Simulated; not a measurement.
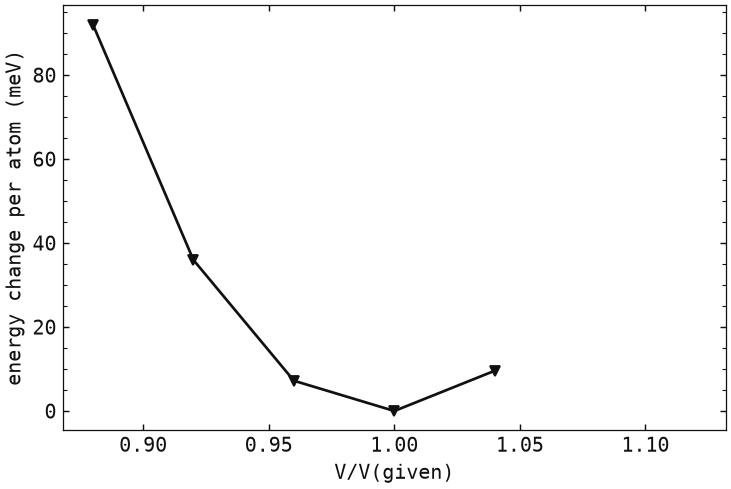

The figure shows the energy change per atom against V/V(given) for Nb, space group Fd-3m (No. 227).

Cell as given: a = 4.144 Å, b = 4.144 Å, c = 4.144 Å, α = 60.00°, β = 60.00°, γ = 60.00°; 2 atoms.

Method: plane-wave DFT, scalar-relativistic PAW made under PBE with cores redone for the functional, no dispersion; the given relaxed cell is scaled uniformly, energy at zero smearing counts from the unscaled cell, pressure at the given Fermi-Dirac smearing is positive in compression. Level: r2SCAN, no spin polarisation.

- wave cutoff: 500 eV
- smearing width: 0.1 eV
- k mesh: 11×11×11

V(given) is 25.16 Å³/atom.

The points at V/V(given) 1.08 and 1.12 are left out of the plot. What values does the calculation give there?

| V/V(given) | energy change per atom (meV) |
| --- | --- |
| 1.08 | 32.88 |
| 1.12 | 67.36 |

Cost: 7 timed runs behind this (r2SCAN equation of state; inputs of 2 atoms) took 7.4 to 11 s of wall time each (median 9.6 s), on one thread of Intel Xeon Platinum 8259CL (Skylake/Cascade Lake). The hosts were shared with other jobs. The program was a development build.
